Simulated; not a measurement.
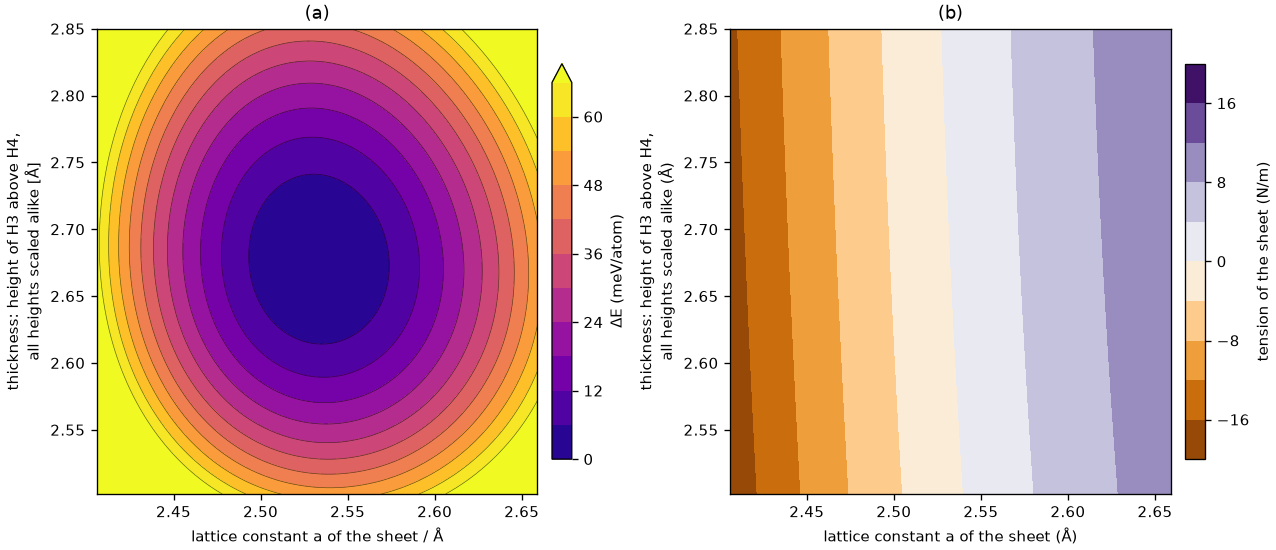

A two-dimensional sheet of HC of the chair type (4 atoms in the cell). 
- The lattice constant and the thickness of a sheet are varied, nothing relaxed.
- First axis: lattice constant a of the sheet (both vectors scaled alike). Second axis: thickness: height of H3 above H4, all heights scaled alike.
- The scan uses a 7 × 7 grid.
- Points are written as (first, second).
- All energies are given in meV/atom relative to the lowest grid point.
- Theory: DFT PBE+D3(BJ), scalar-relativistic, plane waves, PAW. Settings: cutoff 420 eV, k-mesh 12×12×1, gaussian smearing 0.02 eV, no spin polarisation.

Panel (a) is the energy and panel (b) the computed tension of the sheet on the same grid.

In the figure: filled contours, one colour for all values above the top of the scale. Between grid points the surface is interpolated.

How does the tension of the sheet vary over the map, and what is it at the lowest grid point?

Answer. It runs from −18.7 N/m at (2.406 Å, 2.502 Å) to 11.1 N/m at (2.659 Å, 2.850 Å). At the lowest grid point, (2.533 Å, 2.676 Å), it is 0.0 N/m.

```
second ↓, first →  2.406  2.448  2.490  2.533  2.575  2.617  2.659
            2.850  −16.7  −10.1   −4.4    0.6    4.7    8.2   11.1
            2.792  −17.0  −10.3   −4.6    0.4    4.6    8.1   11.0
            2.734  −17.3  −10.5   −4.8    0.2    4.4    7.9   10.9
            2.676  −17.6  −10.8   −5.0    0.0    4.2    7.8   10.7
            2.618  −17.9  −11.1   −5.3   −0.2    4.0    7.6   10.5
            2.560  −18.3  −11.4   −5.6   −0.5    3.8    7.3   10.3
            2.502  −18.7  −11.8   −5.9   −0.8    3.5    7.1   10.1
```

The run behind this (4 atoms in its input) needed 2.4 min (wall time) on one thread of Intel Xeon Platinum 8375C (Ice Lake). Command: `dft run input.yaml --threads 1 --pin off --max-ram 3072MiB --backend cpu --events-out ev --progress --plain --runs-dir out`. The host was shared, and the program was a development build.
